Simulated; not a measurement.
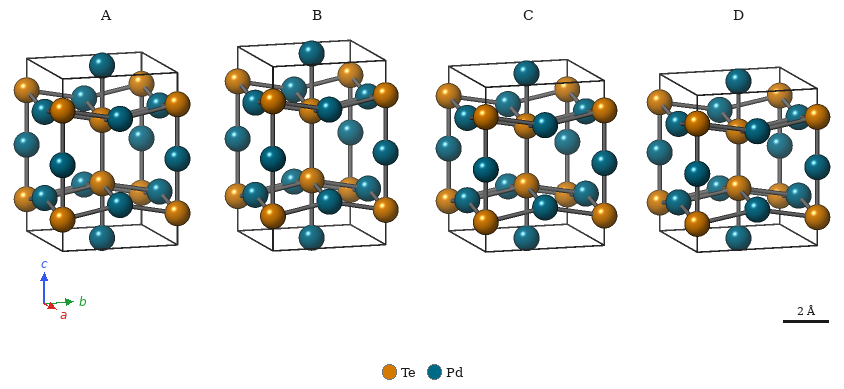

4 geometries from one relaxation of a crystal of Te₂Pd₃ (a generated structure, set up in I4/mmm) (coarse preliminary run), in shuffled order. A ball-and-stick model of the conventional cell (2 times the calculation's cell), seen slightly off an axis. Lengths and directions refer to the drawn axes.

The calculation used an electronic-structure code, DFT PBE, scalar-relativistic, plane waves, PAW. Set-up: plane-wave cutoff 420 eV; k-point mesh 4 × 4 × 4; occupations gaussian; smearing width 0.1 eV; no spin polarisation; cell and atoms relaxed; force threshold 0.04 eV/Å; at most 70 steps.

> Put them in the order of the run, from the start to the converged end.

D, C, A, B. They are steps 0, 1, 2, 8, at +2.257 eV per cell of the calculation, +1.117 eV per cell of the calculation, +0.321 eV per cell of the calculation relative to the last. The energy falls by 2.257 eV per cell of the calculation in 6 accepted moves (8 points after the start). The largest force component goes from 0.91 to 0.0022 eV/Å. The pressure goes from 8.19 to 0.13 GPa. The SCF was repeated twice at an unchanged geometry on a basis and grid sized afresh for the cell, which shifted the energy by 28.5 meV per cell of the calculation at most. The largest moves relative to the cell, 0.069 Å, are those of Te atoms. Pd stays in place. The volume changes by +3.5 %, with a = b 5.620 → 5.277 Å (−6.1 %), c 7.121 → 8.363 Å (+17.4 %). Among the contacts that change: Te–Te 2.569 → 3.154 Å, Pd–Te 2.276 → 2.604 Å, Pd–Te 2.853 → 2.688 Å. Among the angles between lasting bonds that change: Pd–Te–Pd 160.0° → 158.0°, Te–Pd–Te 160.0° → 158.0°. The space group stays I4/mmm (No. 139).

Run time: the PBE cell relaxation behind this (5 atoms in its input) took 44 s (wall time) on one thread of Intel Xeon at 2.7 GHz, with a peak memory of 0.44 GiB. Command: `dft run input.yaml --threads 1 --pin off --max-ram 2560MiB --backend cpu --events-out ev --progress --plain --runs-dir out`. The host was shared with other jobs. The program was a development build.
